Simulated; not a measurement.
**SrFe₂P₂: a changed input and its effect**

System: SrFe₂P₂ (Fmmm, 5 atoms in the cell).
Method of run 1: DFT with PBE, PAW plane waves, no spin polarisation.

The structure is a generated one, with these elements put on the sites of a known structure type; it need not be a known phase. Text and figures count atoms from 1; the logs count them from 0 in places.

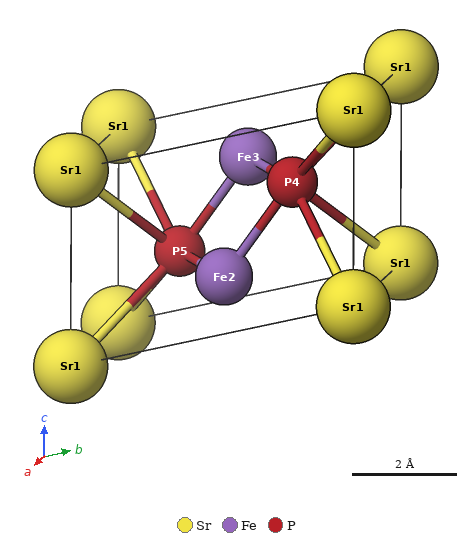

Fig. 1: The input geometry (ball-and-stick view of the cell of the calculation, seen slightly off an axis; atoms are numbered from 1 in the order of the input).

### Input file, run 1
```yaml
crystal:
  lattice:
    - [-2.756055, 2.726016, 0.0]
    - [0.0, 2.726016, 6.075298]
    - [2.756055, 2.726016, 0.0]
  atoms:
    - { symbol: Sr, position: [0.0, 0.0, 0.0] }
    - { symbol: Fe, position: [0.75, 0.5, 0.25] }
    - { symbol: Fe, position: [0.25, 0.5, 0.75] }
    - { symbol: P, position: [0.6388, 0.7224, 0.6388] }
    - { symbol: P, position: [0.3612, 0.2776, 0.3612] }
  symmetry: { tolerance: 0.0003 }
kpoints:
  mp_grid: { grid: [5, 5, 5], shift: [0, 0, 0] }
magnetization:
  spin_polarized: false
scf:
  occupations: { method: fermi_dirac, width: 0.1261 }
hamiltonian:
  pseudopotentials: { kind: paw }
  xc: pbe
basis:
  ecutwfc: 420
output:
  forces: true
  stress: true
  eigenvalues: true
  write_density: true
  write_potential: true
  elf: true
  volumetric_format: npy
```

Launched with:
```bash
dft run input.yaml --threads 1 --pin off --max-ram 2560MiB --backend cpu --events-out ev --progress --plain --runs-dir out
```

Hardware: 1 thread of Intel Xeon (Granite Rapids), 64 GiB of memory available, shared host.

### Output, shortened to warnings, some set-up lines, iterations and results (run 1)
```
Basis set: ecut = 420 eV, 1805 PW (Γ), exchange–correlation on 54×90×54 points (8 copies of the dense FFT grid, shifted against one another)
Symmetry: 8 space group operations
k-points: 27 of 125
Initial density: superposition of atomic densities (neutral atoms: chi_scale 0, normalization atom), corrected by the library's trained network
[...]
SCF iter   1: F=—  HF=-14019.955322 eV  |F-HF|=—  |Δ(HF+E_count)|=         —  Δρ=2.06e-3  dr2=3.94e-3  ethr=1.77e-3  ⟨swp⟩=8.6  Hψ=4443  notcnv=0
SCF iter   2: F=—  HF=-14019.958583 eV  |F-HF|=—  |Δ(HF+E_count)|=   3.26e-3  Δρ=2.51e-3  dr2=8.45e-3  ethr=7.57e-6  ⟨swp⟩=3.1  Hψ=1912  notcnv=0
SCF iter   3: F=—  HF=-14019.958244 eV  |F-HF|=—  |Δ(HF+E_count)|=   3.39e-4  Δρ=1.24e-3  dr2=2.56e-3  ethr=7.57e-6  ⟨swp⟩=1.0  Hψ=865  notcnv=0
SCF iter   4: F=—  HF=-14019.958113 eV  |F-HF|=—  |Δ(HF+E_count)|=   1.32e-4  Δρ=1.53e-4  dr2=2.10e-5  ethr=4.93e-6  ⟨swp⟩=1.3  Hψ=879  notcnv=0
SCF iter   5: F=—  HF=-14019.958119 eV  |F-HF|=—  |Δ(HF+E_count)|=   5.75e-6  Δρ=1.02e-4  dr2=8.36e-6  ethr=4.04e-8  ⟨swp⟩=2.1  Hψ=1338  notcnv=0
SCF iter   6: F=—  HF=-14019.958120 eV  |F-HF|=—  |Δ(HF+E_count)|=   1.38e-6  Δρ=7.05e-5  dr2=5.61e-6  ethr=1.61e-8  ⟨swp⟩=2.0  Hψ=1261  notcnv=0
SCF iter   7: F=—  HF=-14019.958120 eV  |F-HF|=—  |Δ(HF+E_count)|=   2.84e-7  Δρ=1.90e-5  dr2=5.91e-7  ethr=1.08e-8  ⟨swp⟩=1.7  Hψ=905  notcnv=0
SCF iter   8: F=—  HF=-14019.958120 eV  |F-HF|=—  |Δ(HF+E_count)|=   2.83e-8  Δρ=1.01e-5  dr2=2.06e-7  ethr=1.14e-9  ⟨swp⟩=2.3  Hψ=1304  notcnv=0
SCF iter   9: F=—  HF=-14019.958120 eV  |F-HF|=—  |Δ(HF+E_count)|=   1.96e-9  Δρ=9.27e-6  dr2=1.53e-7  ethr=1.92e-10  ⟨swp⟩=12.0  Hψ=6706  notcnv=0
SCF iter  10: F=-14019.958120 eV  HF=-14019.958120 eV  |F-HF|=7.15e-10  |Δ(HF+E_count)|=   1.65e-8  Δρ=1.35e-6  dr2=1.60e-9  ethr=1.92e-10  ⟨swp⟩=8.3  Hψ=6239  notcnv=0
SCF 1 converged in 10 iterations: F = -14019.958120 eV  dr2 = 1.60e-9
SCF converged after 10 iterations
Free energy (F): -14019.958120 eV
Harris-Foulkes:  -14019.958120 eV  (|F-HF|=7.15e-10)
Internal energy: -14019.690248 eV  (E = F + TS)
E sigma→0 (E₀):  -14019.824184 eV
Entropy (-TS):   -0.267872 eV (-53.574 meV/atom)
Fermi energy:    10.943311 eV
--- Per-component energies (eV) ---
  E_band       = -680.726197
  E_kinetic    = 1087.823535
  E_local      = -7790.908076  (includes V_loc(G=0)·N_el)
  E_nonlocal   = 702.611292
  E_hartree    = 3278.982648
  E_xc         = -531.799451
  E_vxc        = -586.896778  (∫ρ·V_xc dr)
  E_paw        = -6564.009379  (= ΣΔE_a)
  E_vpaw       = -651.326250  (= ΣTr[D̂ρ^β])
  E_aug_tail   = 0.001784  (compensation charges beyond the density's cutoff)
  E_ewald      = -4202.392601
  E_smearing   = -0.267872  (= −TS)
  E_closure    = 0.000000  (closes the sum)
  Σ components = -14019.958120   (vs F -14019.958120, Δ=0.00e0)
--- Forces (eV/Å), atoms counted from 1 ---
  atom   1  Sr    -0.00000000     0.00000000     0.00000000
  atom   2  Fe    -0.00000000     0.00000000     0.00000000
  atom   3  Fe     0.00000000     0.00000000    -0.00000000
  atom   4  P     -0.00000000     0.00000000    -2.61356983
  atom   5  P      0.00000000     0.00000000     2.61356983
  max |Σ_I F_I| component: 4.73e-30 eV/Å
--- Stress (GPa, compression-positive) ---
      -12.606822      -0.000000      -0.000000
       -0.000000     -11.231916      -0.000000
       -0.000000      -0.000000     -13.277644
  P = ⅓ Tr σ = -12.3721 GPa (-123.721 kbar)
```

For run 2 the input was changed thus:
```diff
-  occupations: { method: fermi_dirac, width: 0.1261 }
+  occupations: { method: cold, width: 0.05 }
+  algorithm: density_mixing
+  hubbard: { sites: [{ species: Fe, l: d, u_eff: 6.0 }], double_counting: fll }
-  write_density: true
-  write_potential: true
-  elf: true
-  volumetric_format: npy
```

Predict how the results change.

The total energies belong to different models, so their difference says nothing on which is more stable or more accurate. The pressure goes from −12.37 to −11.80 GPa. The SCF takes 17 iterations against 10. On the same kind of shared host run 2 took about 1.4 times as long. The two runs start from different initial densities, which also moves the count.

### Output, shortened to warnings, some set-up lines, iterations and results (run 2)
```
Basis set: ecut = 420 eV, 1805 PW (Γ), exchange–correlation on 54×90×54 points (8 copies of the dense FFT grid, shifted against one another)
Symmetry: 8 space group operations
k-points: 27 of 125
Initial density: superposition of atomic densities (chi_scale 0.1, normalization cell, long waves of neutral atoms under a Hubbard term (reshape's long-wave potential 0.02 eV rms, cloud 3.27 Å wide))
[...]
SCF iter   1: F=—  HF=-14007.352747 eV  |F-HF|=—  |Δ(HF+E_count)|=         —  Δρ=5.08e-2  dr2=4.42e0  ethr=3.10e-3  ⟨swp⟩=8.9  Hψ=4467  notcnv=0
SCF iter   2: F=—  HF=-14007.877348 eV  |F-HF|=—  |Δ(HF+E_count)|=   5.25e-1  S|Δr|=    0.00e0  Δρ=6.78e-2  dr2=2.66e0  ethr=3.10e-3  ⟨swp⟩=3.0  Hψ=1645  notcnv=0  defer=37
SCF iter   3: F=—  HF=-14007.741218 eV  |F-HF|=—  |Δ(HF+E_count)|=   1.36e-1  S|Δr|=    0.00e0  Δρ=3.92e-2  dr2=2.31e0  ethr=3.10e-3  ⟨swp⟩=3.1  Hψ=1343  notcnv=0  defer=37
SCF iter   4: F=—  HF=-14007.735070 eV  |F-HF|=—  |Δ(HF+E_count)|=   6.15e-3  S|Δr|=    0.00e0  Δρ=1.38e-2  dr2=2.53e-1  ethr=3.10e-3  ⟨swp⟩=2.0  Hψ=1205  notcnv=0  defer=37
SCF iter   5: F=—  HF=-14007.872211 eV  |F-HF|=—  |Δ(HF+E_count)|=   1.37e-1  S|Δr|=    0.00e0  Δρ=1.33e-2  dr2=1.29e-1  ethr=4.87e-4  ⟨swp⟩=3.0  Hψ=1191  notcnv=0  defer=37
[... 8 lines ...]
SCF iter  14: F=—  HF=-14007.932074 eV  |F-HF|=—  |Δ(HF+E_count)|=   5.58e-5  S|Δr|=    0.00e0  Δρ=3.06e-4  dr2=3.65e-5  ethr=6.39e-8  ⟨swp⟩=2.9  Hψ=1651  notcnv=0  defer=30
SCF iter  15: F=—  HF=-14007.932054 eV  |F-HF|=—  |Δ(HF+E_count)|=   2.01e-5  S|Δr|=    0.00e0  Δρ=4.28e-5  dr2=1.02e-6  ethr=6.39e-8  ⟨swp⟩=2.0  Hψ=1065  notcnv=0  defer=30
SCF iter  16: F=—  HF=-14007.932054 eV  |F-HF|=—  |Δ(HF+E_count)|=   3.55e-7  S|Δr|=    0.00e0  Δρ=2.24e-5  dr2=3.26e-7  ethr=1.97e-9  ⟨swp⟩=2.0  Hψ=1108  notcnv=0  defer=30
SCF iter  17: F=-14007.932054 eV  HF=-14007.932054 eV  |F-HF|=4.89e-10  |Δ(HF+E_count)|=   1.16e-7  S|Δr|=    0.00e0  Δρ=5.10e-6  dr2=1.20e-8  ethr=1.92e-10  ⟨swp⟩=10.4  …
SCF 1 converged in 17 iterations: F = -14007.932054 eV  dr2 = 1.20e-8
SCF converged after 17 iterations
Stability not checked: this state was not tested for a lower state beside it, because cold or Methfessel-Paxton smearing, or corrected tetrahedra, fill the levels in a way that the test cannot read (fill_not_monotonic; see scf.lower_state_search)
Free energy (F): -14007.932054 eV
Harris-Foulkes:  -14007.932054 eV  (|F-HF|=4.89e-10)
Internal energy: -14007.934361 eV  (E = F + TS)
E sigma→0 (E₀):  -14007.932823 eV
Entropy (-TS):   0.002308 eV (0.462 meV/atom)
Fermi energy:    10.737308 eV
Step filling:    the computed levels leave a gap of 0.0009 eV = 0.0 smearing widths at the electron count; against every level under it full and every level over it empty, smearing changes F+E_penalty+E_count by -0.938 meV and its σ→0 estimate by -1.707 meV
--- Per-component energies (eV) ---
  E_band       = -678.970338
  E_kinetic    = 1090.839242
  E_local      = -7818.152673  (includes V_loc(G=0)·N_el)
  E_nonlocal   = 707.240006
  E_hartree    = 3302.465162
  E_xc         = -531.605960
  E_vxc        = -586.628397  (∫ρ·V_xc dr)
  E_hubbard    = 11.064764  (on-site DFT+U / exact-exchange correction)
  E_vhub       = -20.563965  (the Hubbard potential's part of the band-sum identity)
  E_paw        = -6567.394097  (= ΣΔE_a)
  E_vpaw       = -656.645776  (= ΣTr[D̂ρ^β])
  E_aug_tail   = 0.001796  (compensation charges beyond the density's cutoff)
  E_ewald      = -4202.392601
  E_smearing   = 0.002308  (= −TS)
  E_closure    = 0.000000  (closes the sum)
  Σ components = -14007.932054   (vs F -14007.932054, Δ=0.00e0)
--- Forces (eV/Å), atoms counted from 1 ---
  atom   1  Sr    -0.00000000     0.00000000     0.00000000
  atom   2  Fe    -0.00000000     0.00000000     0.00000000
  atom   3  Fe     0.00000000     0.00000000    -0.00000000
  atom   4  P     -0.00000000     0.00000000    -2.61691086
  atom   5  P      0.00000000     0.00000000     2.61691086
  max |Σ_I F_I| component: 6.71e-30 eV/Å
--- Stress (GPa, compression-positive) ---
      -12.285173      -0.000000       0.000000
       -0.000000     -10.772986       0.000000
        0.000000       0.000000     -12.333140
  P = ⅓ Tr σ = -11.7971 GPa (-117.971 kbar)
Occupation matrices written to [file]
```

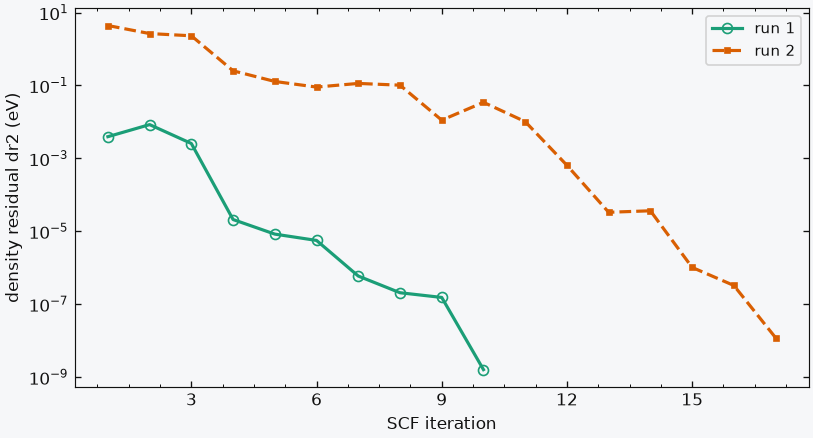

Fig. 2: Convergence of the two runs: density residual dr2 against the SCF iteration. Run 1 takes 10 iterations in all, and run 2 takes 17.

### The two runs side by side

```tsv
quantity	run 1	run 2
outcome	converged	converged
free energy per atom (eV)	−2803.9916	−2801.5864
energy per atom, smearing taken to zero (eV)	−2803.9648	−2801.5866
pressure (GPa)	−12.37	−11.80
largest force (eV/Å)	2.614	2.617
SCF iterations	10	17
irreducible k-points	27	27
plane waves at Γ	1805	1805
wall time (shared host)	3.9 s	5.7 s
```

For both runs: The run has no spin polarisation, so a magnetic state may lie lower. For run 1: The cell is under a tension of 12.4 GPa at this level, so it is not at its volume of zero pressure. For run 2: The cell is under a tension of 11.8 GPa at this level, so it is not at its volume of zero pressure.
